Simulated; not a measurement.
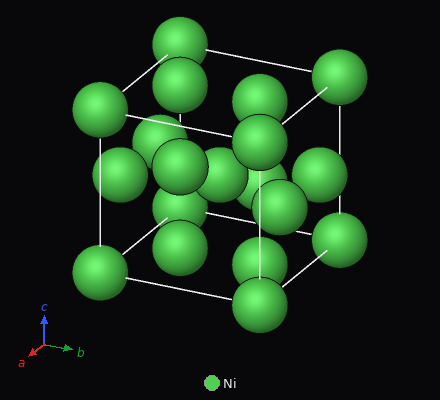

The structure, seen along [211]; the drawing may span several cells.

Structure (in its standard cell), the end point of a relaxation with the program, DFT, revPBE, plane waves (420 eV) with PAW, scalar-relativistic; the starting structure was generated, so it need not be a known form of this composition:

Space group Pm-3n (No. 223). a = 4.493 Å, b = 4.493 Å, c = 4.493 Å, α = 90.00°, β = 90.00°, γ = 90.00°
| atom | site | symmetry | x | y | z |
| --- | --- | --- | --- | --- | --- |
| Ni | 2a | m-3. | 0.0000 | 0.0000 | 0.0000 |
| Ni | 6c | -4m.2 | 0.2500 | 0.0000 | 0.5000 |

Q: Predict the [211] zone-axis pattern (120 kV, kinematic, B = 0.5 Å²).

A: The spots form a rectangular net whose two shortest vectors correspond to d = 3.18 Å and 2.59 Å, 90.0° apart. They are 0 1 -1 (itself too weak to see) and -1 1 1 (itself extinct). The pattern has symmetry 2mm. A glide plane extinguishes reflections such as 1 -1 -1, 1 -3 1, 1 1 -3; reflections such as 1 3 -5, 3 -5 -1 are allowed by the space group but vanish because the atoms sit on special positions; reflections such as 0 1 -1, 0 2 -2, 0 3 -3 are allowed by the space group alone, but for these atoms absent or too weak to see.

Strongest reflections with d > 0.80 Å, one of each family (|F|² from tabulated Gaussian fits of the electron scattering factors, times a small damping for the curvature of the Ewald sphere):

```
    hkl  d (Å)  I (strongest = 100)
 1 0 -2  2.009                  100
2 -2 -2  1.297                   40
2 -1 -3  1.201                   33
 2 0 -4  1.005                   20
 1 2 -4  0.980                   19
3 -2 -4  0.834                   11
```

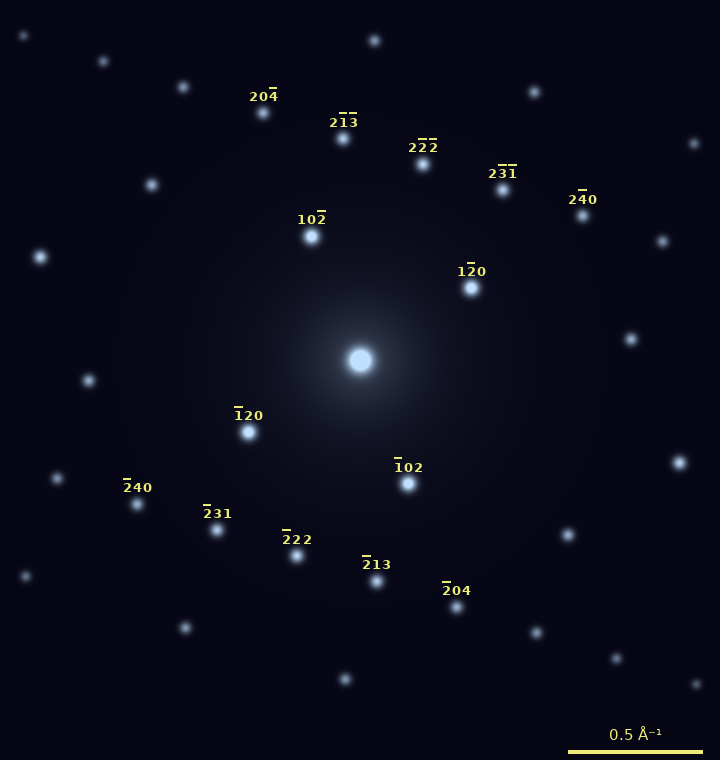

Calculated pattern, seen from the source side with [211] pointing towards the source.

The revPBE relaxation behind this (8 atoms in its input) needed 8.6 s of wall time on 4 threads of Arm Neoverse V2, with a peak memory of 0.53 GiB. The command was `dft run input.yaml --threads 4 --pin off --max-ram 8192MiB --backend cpu --events-out ev --progress --plain --runs-dir out`. The host was shared, so the time is rough. The program was a development build.
